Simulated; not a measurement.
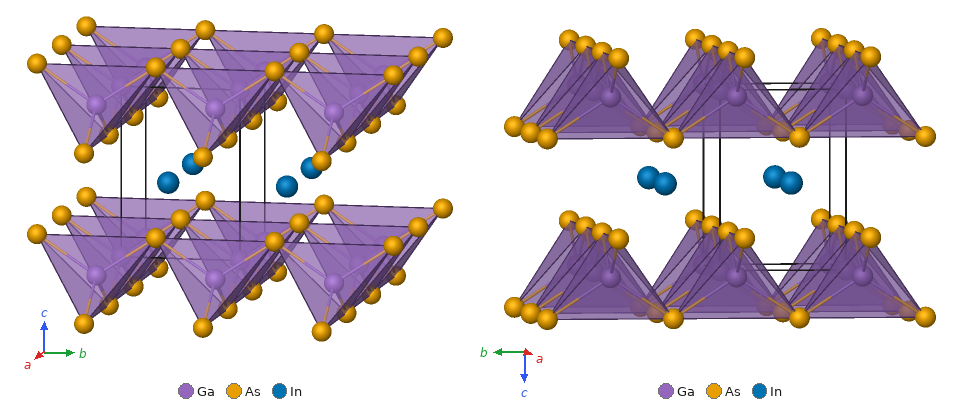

Polyhedra are drawn about Ga (bonds: As–Ga below 2.8 Å); other atoms are plain spheres. Two views of the same piece.

InGaAs2 (space group P-4m2, No. 115): the input geometry of an electronic-structure calculation (not necessarily at equilibrium); the starting structure was generated, so it need not be a known form of this composition.

Sharing among the drawn polyhedra:

```tsv
site	polyhedron	corner-sharing neighbours	edge-sharing	face-sharing	bond (Å)
Ga	GaAs4 tetrahedron	4	0	0	2.48
```

They form layers of corner-sharing tetrahedra parallel to (001). Their corner atoms also have In as close neighbours (those links are not drawn).

Cost: the HSE06 single point behind this (4 atoms in its input) took 24 s (wall time) on 4 threads of Arm Neoverse V1, with a peak memory of 1.4 GiB. The host was shared, and the program was a development build.
